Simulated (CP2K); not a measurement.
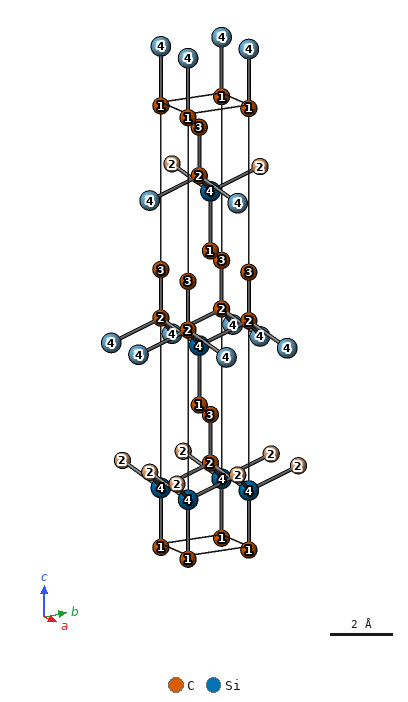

Figure 1. The structure as given in the input (ball-and-stick view of the cell 3 times as large as that of the calculation, set on its symmetry axes, seen slightly off an axis; neighbours outside the cell are drawn fainter; atoms are numbered from 1 in the order of the input).

**Single-point calculation, with input and output: SiC₃**

The run: single-point calculation of SiC₃ (R3m, 4 atoms in the cell). Method and program: DFT, PBE, Gaussian and plane waves, basis DZVP-MOLOPT-SR-GTH, GTH potentials (CP2K 2026.2).

The structure was built on a prototype by a generator. The geometry comes from this level: r2SCAN (a point of a series of volumes). It belongs to a series of runs on one base structure; here: volume +12%.

The input:
```
&GLOBAL
 PROJECT run
 RUN_TYPE ENERGY_FORCE
 PRINT_LEVEL LOW
&END GLOBAL
&FORCE_EVAL
 METHOD QS
 STRESS_TENSOR ANALYTICAL
 &DFT
  BASIS_SET_FILE_NAME BASIS_MOLOPT
  POTENTIAL_FILE_NAME GTH_POTENTIALS
  &QS
   EXTRAPOLATION USE_GUESS
  &END QS
  &MGRID
   CUTOFF 350
   REL_CUTOFF 50
  &END MGRID
  &XC
   &XC_FUNCTIONAL PBE
   &END XC_FUNCTIONAL
  &END XC
  &KPOINTS
   SCHEME MONKHORST-PACK 7 7 7
   SYMMETRY F
   FULL_GRID F
  &END KPOINTS
  &SCF
   ADDED_MOS 10
   EPS_SCF 1e-6
   MAX_SCF 80
   &DIAGONALIZATION
   &END DIAGONALIZATION
   &MIXING
    METHOD BROYDEN_MIXING
    ALPHA 0.3
   &END MIXING
   &SMEAR
    METHOD FERMI_DIRAC
    ELECTRONIC_TEMPERATURE [K] 232
   &END SMEAR
   &PRINT
    &ITERATION_INFO
    &END ITERATION_INFO
   &END PRINT
  &END SCF
 &END DFT
 &SUBSYS
  &CELL
   A 5.13829832 0.00000000 0.00000000
   B 4.29728686 2.81699047 0.00000000
   C 4.29728686 1.28295341 2.50788076
  &END CELL
  &COORD
   SCALED
   C 1.00823789 0.00823789 0.00823789
   C 0.48896047 0.48896047 0.48896047
   C 0.37917240 0.37917240 0.37917240
   Si 0.87362924 0.87362924 0.87362924
  &END COORD
  &KIND C
   BASIS_SET DZVP-MOLOPT-SR-GTH
   POTENTIAL GTH-PBE
  &END KIND
  &KIND Si
   BASIS_SET DZVP-MOLOPT-SR-GTH
   POTENTIAL GTH-PBE
  &END KIND
 &END SUBSYS
 &PRINT
  &STRESS_TENSOR
  &END STRESS_TENSOR
  &FORCES
  &END FORCES
 &END PRINT
&END FORCE_EVAL
```

Machine: 2 threads of Arm Neoverse V1, 24 GiB of memory available, shared host.

Launch command:
```bash
cp2k.psmp -i run.inp
```

Log:
```
g2hvkb

 CP2K| version string:                                       CP2K version 2026.2
 CP2K|            -lib tblite libvori libbqb
 CP2K| Input file name                                                   run.inp

 GLOBAL| Force Environment number                                              1
 GLOBAL| Cholesky decomposition library                                ScaLAPACK
 GLOBAL| Direct generalized diagonalization requested                          F
 GLOBAL| Matrix multiplication library                                 ScaLAPACK

 GENERATE|  Preliminary Number of Bonds generated:                             0
 GENERATE|  Achieved consistency in connectivity generation.

 *******************************************************************************
 *******************************************************************************
 **                                                                           **
 **     #####                         ##              ##                      **
 **    ##   ##            ##          ##              ##                      **
 **   ##     ##                       ##            ######                    **
 **   ##     ##  ##   ##  ##   #####  ##  ##   ####   ##    #####    #####    **
 **   ##     ##  ##   ##  ##  ##      ## ##   ##      ##   ##   ##  ##   ##   **
 **   ##  ## ##  ##   ##  ##  ##      ####     ###    ##   ######   ######    **
 **    ##  ###   ##   ##  ##  ##      ## ##      ##   ##   ##       ##        **
 **     #######   #####   ##   #####  ##  ##  ####    ##    #####   ##        **
 **           ##                                                    ##        **
 **                                                                           **
 **                                                ... make the atoms dance   **
 **                                                                           **
 **                      J. Chem. Phys. 152, 194103 (2020)                    **
 **                                                                           **
 *******************************************************************************

 TOTAL NUMBERS AND MAXIMUM NUMBERS

  Total number of            - Atomic kinds:                                   2
                             - Atoms:                                          4
                             - Shell sets:                                     4
                             - Shells:                                        20
                             - Primitive Cartesian functions:                 19
                             - Cartesian basis functions:                     56
                             - Spherical basis functions:                     52

  Maximum angular momentum of- Orbital basis functions:                        2
                             - Local part of the GTH pseudopotential:          2
                             - Non-local part of the GTH pseudopotential:      2

 SCF PARAMETERS         Density guess:                                    ATOMIC
                        --------------------------------------------------------
                        max_scf:                                              80
                        max_scf_history:                                       0
                        max_diis:                                              4
                        --------------------------------------------------------
                        eps_scf:                                        1.00E-06
                        eps_scf_history:                                0.00E+00
                        eps_diis:                                       1.00E-01
                        eps_eigval:                                     1.00E-05
                        --------------------------------------------------------
                        level_shift [a.u.]:                             0.000000
                        added MOs                                        10    0
                        --------------------------------------------------------
                        Mixing method:                            BROYDEN_MIXING
                                                charge density mixing in g-space
                        --------------------------------------------------------
                        Smear method:                                FERMI_DIRAC
                        Electronic temperature [K]:                        232.0
                        Electronic temperature [a.u.]:                  7.35E-04
                        Accuracy threshold:                             1.00E-10
                        --------------------------------------------------------
                        No outer SCF

 Extrapolation method: initial_guess

 Number of electrons:                                                         16
 Number of occupied orbitals:                                                  8
 Number of molecular orbitals:                                                18

 Number of orbital functions:                                                 52
 Number of independent orbital functions:                                     52

 SCF WAVEFUNCTION OPTIMIZATION

  ------------------------------------------------------------------------------
     1 NoMix/Diag. 0.30E+00    1.8     1.36352517       -20.9284309387 -2.09E+01
     2 Broy./Diag. 0.30E+00    2.5     0.11682166       -20.6609410140  2.67E-01
     3 Broy./Diag. 0.30E+00    2.5     0.06122925       -20.8741053918 -2.13E-01
     4 Broy./Diag. 0.30E+00    2.5     0.00828754       -20.9418721712 -6.78E-02
     5 Broy./Diag. 0.30E+00    2.5     0.00197776       -20.9475004386 -5.63E-03
     6 Broy./Diag. 0.30E+00    2.5     0.00082299       -20.9436799684  3.82E-03
     7 Broy./Diag. 0.30E+00    2.5     0.00023280       -20.9410622682  2.62E-03
     8 Broy./Diag. 0.30E+00    2.5     0.00010999       -20.9396480261  1.41E-03
     9 Broy./Diag. 0.30E+00    2.5     0.00002260       -20.9393127722  3.35E-04
    10 Broy./Diag. 0.30E+00    2.5     0.00002052       -20.9393355298 -2.28E-05
    11 Broy./Diag. 0.30E+00    2.5     0.00000310       -20.9393691782 -3.36E-05
    12 Broy./Diag. 0.30E+00    2.5     0.00000121       -20.9393772816 -8.10E-06
    13 Broy./Diag. 0.30E+00    2.5     0.00000080       -20.9393777688 -4.87E-07

  *** SCF run converged in    13 steps ***

  Electronic density on regular grids:        -15.9999999996        0.0000000004
  Core density on regular grids:               15.9999999983       -0.0000000017
  Total charge density on r-space grids:       -0.0000000013
  Total charge density g-space grids:          -0.0000000013

  Overlap energy of the core charge distribution:               0.00000000541317
  Self energy of the core charge distribution:                -50.26301620843666
  Core Hamiltonian energy:                                     14.17612648207668
  Hartree energy:                                              21.51959340231029
  Exchange-correlation energy:                                 -6.37208145017520
  Electronic entropic energy:                                  -0.00000000000000
  Fermi energy:                                                 0.33018611204537

  Total energy:                                               -20.93937776881172
  Total energy (extrapolated to T->0):                        -20.93937776881172

 ENERGY| Total FORCE_EVAL ( QS ) energy [hartree]            -20.939376449375697

 FORCES| Atomic forces [hartree/bohr]
 FORCES|   Atom     x               y               z               |f|
 FORCES|      1 -1.41942532E-03 -4.23778240E-04 -2.59194365E-04   1.50384107E-03
 FORCES|      2  1.41710890E-03  4.23100095E-04  2.58793225E-04   1.50139444E-03
 FORCES|      3  8.02189913E-03  2.39493898E-03  1.46495819E-03   8.49898234E-03
 FORCES|      4 -8.03807079E-03 -2.39978045E-03 -1.46793332E-03   8.51612332E-03
 FORCES| Sum    -1.84880857E-05 -5.51961149E-06 -3.37627236E-06
 FORCES| Total atomic force                                       1.95876144E-05

 STRESS| Analytical stress tensor [bar]
 STRESS|                        x                   y                   z
 STRESS|      x       -2.55116273387E+05  -9.09193977289E+03  -5.56140227457E+03
 STRESS|      y       -9.09193977289E+03  -2.27377086154E+05  -1.66030865704E+03
 STRESS|      z       -5.56140227457E+03  -1.66030865704E+03  -2.25678154664E+05
 STRESS| 1/3 Trace                                            -2.36057171402E+05
 STRESS| Determinant                                          -1.30648237043E+16

 STRESS| Eigenvectors and eigenvalues of the analytical stress tensor [bar]
 STRESS|                        1                   2                   3
 STRESS| Eigenvalues  -2.58846285977E+05  -2.24662697342E+05  -2.24662530886E+05
 STRESS|      x           0.943866111109     -0.221371169761     -0.245176608791
 STRESS|      y           0.281791585113      0.926889151492      0.247931449004
 STRESS|      z           0.172366664002     -0.303102797817      0.937239791674
```

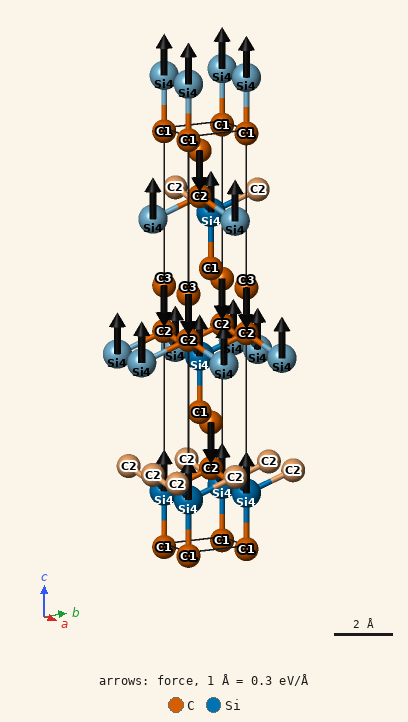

Figure 2. Forces on the atoms as black arrows (ball-and-stick view of the cell 3 times as large as that of the calculation, set on its symmetry axes, seen slightly off an axis; neighbours outside the cell are drawn fainter; atoms are numbered from 1 in the order of the input). The largest act on Si4 (0.44 eV/Å); C3 (0.44 eV/Å). The geometry is not a stationary point of this energy.

Summary:

- outcome: converged
- space group (tolerance 0.01 Å): R3m (160)
- free energy: −569.7895 eV
- pressure: −23.61 GPa
- largest force (length of the vector): 0.438 eV/Å
- wall time: 36 s (CPU time 61 s)
- peak memory: 0.32 GiB

Notes:

The cell is under a tension of 24 GPa at this level, so it is not at its volume of zero pressure.
